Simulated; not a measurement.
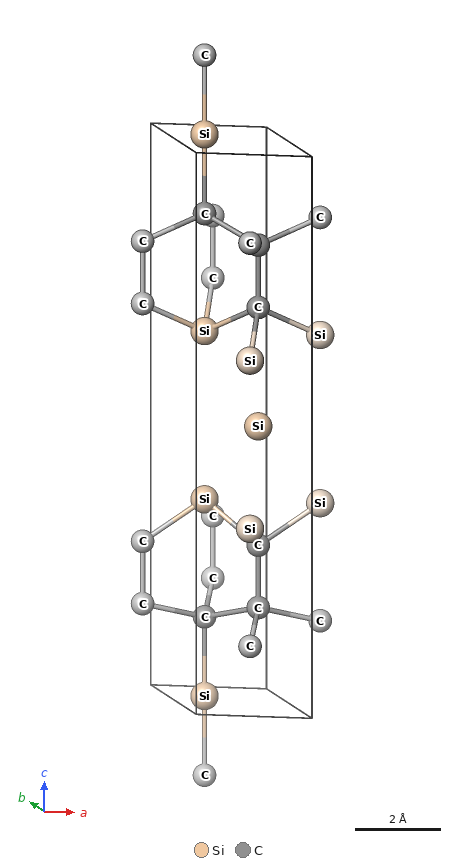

The figure gives a ball-and-stick picture of the atoms, viewed slightly off an axis. Lines trace the edges of the conventional unit cell. Bonds that leave the box are completed with the atoms at their other ends, in fainter colours. Cell: a = 2.77 Å, b = 2.77 Å, c = 13.91 Å, α = 90.00°, β = 90.00°, γ = 120.00°.

The cell started as a structure type filled with these elements by a generator (whether the compound takes this form wasn't checked). Earlier steps of the study, as a rule a relaxation of our own, may have changed the cell and positions, so they can lie some per cent off the listed ones. It was run through an electronic-structure code as a DFT input.

Describe the arrangement of the atoms.

Answer. Chemical formula Si₂C₃. The lattice is primitive hexagonal and the space group P-6m2 (No. 187). The cell has 10 atoms, namely 4 Si, 6 C. Si takes three kinds of site: 1c with two C in a linear arrangement at about 2.0 Å; 2h with three C in a trigonal pyramidal arrangement at about 1.8 Å; 1f with no bonds drawn. C takes three kinds of site: 2h with three C and one Si in a distorted tetrahedral arrangement (about 1.7 Å to C, 2.0 Å to Si); 2i with four C in a distorted tetrahedral arrangement at about 1.5 to 1.7 Å; 2i with three Si and one C in a distorted tetrahedral arrangement (about 1.8 Å to Si, 1.5 Å to C). The contacts within bonding distance build SiC2 layers parallel to (001); some Si atoms stand without bonds in the drawing.

Results below were computed with DFT PBE, scalar-relativistic, plane waves, PAW; the settings were E_cut = 420 eV, k-points on an 18×18×4 grid, Gaussian smearing of 0.1 eV, no spin polarisation.

How large a gap does the method give, if there is one?

Answer. No gap: in this calculation bands cross the Fermi level.

List the Bader charges.

Answer. Si -0.06 to +2.04 e; C -2.03 to +0.04 e.

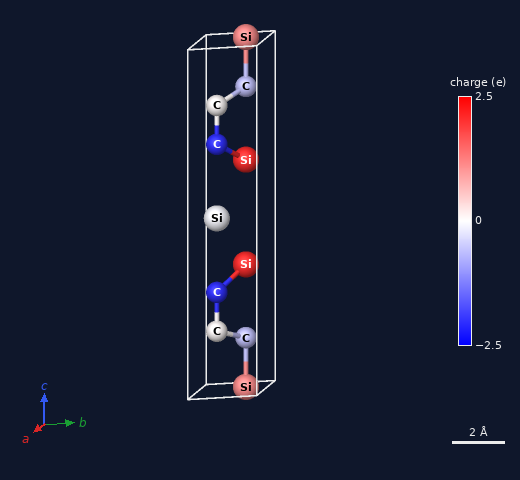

The atoms coloured by those charges. The run's cell of 10 atoms is drawn.

Is this an equilibrium geometry for the method given?

Answer. Yes. All forces vanish to within 0.01 eV/Å. The pressure is 0.0 GPa, close to zero.
